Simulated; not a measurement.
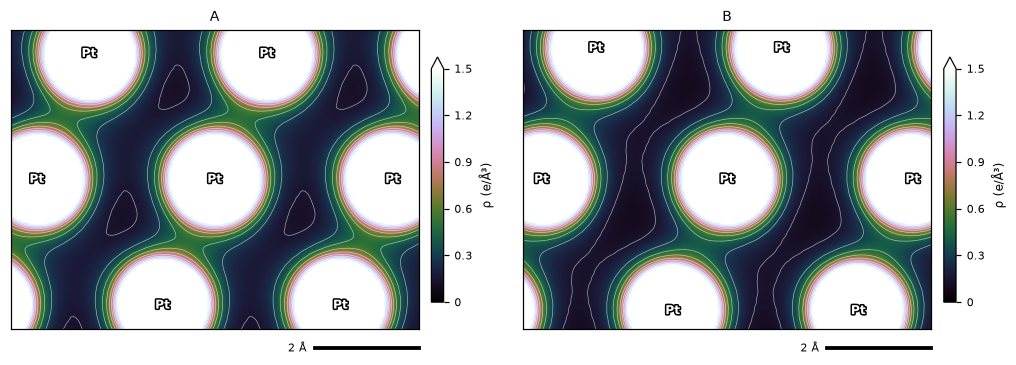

Pt. The valence electron density of two cells that differ in size, on the (001) plane of each (indices in the axes of the calculation cell), at one length scale and on one colour scale; one has 14.9 and the other 16.9 Å³ an atom.

Computed with an electronic-structure code, DFT, revPBE, plane waves (420 eV) with PAW, scalar-relativistic.

The density is the valence pseudo-density of a PAW calculation; it isn't the true density close to the nuclei.

Which is the denser cell? Describe the effect of the change.

Panel A is the smaller cell, by 12 % in volume. From the larger cell to the smaller, one Pt–Pt contact goes from 2.74 to 2.62 Å, and the density at its midpoint from 0.4 to 0.5 e/Å³.

Time and hardware: of two timed runs behind this (inputs of 2 atoms), the shorter needed 11 s of wall time and the longer 29 s, on 2 threads of Arm Neoverse V1. The hosts were shared, so the times are rough. The program was a development build.
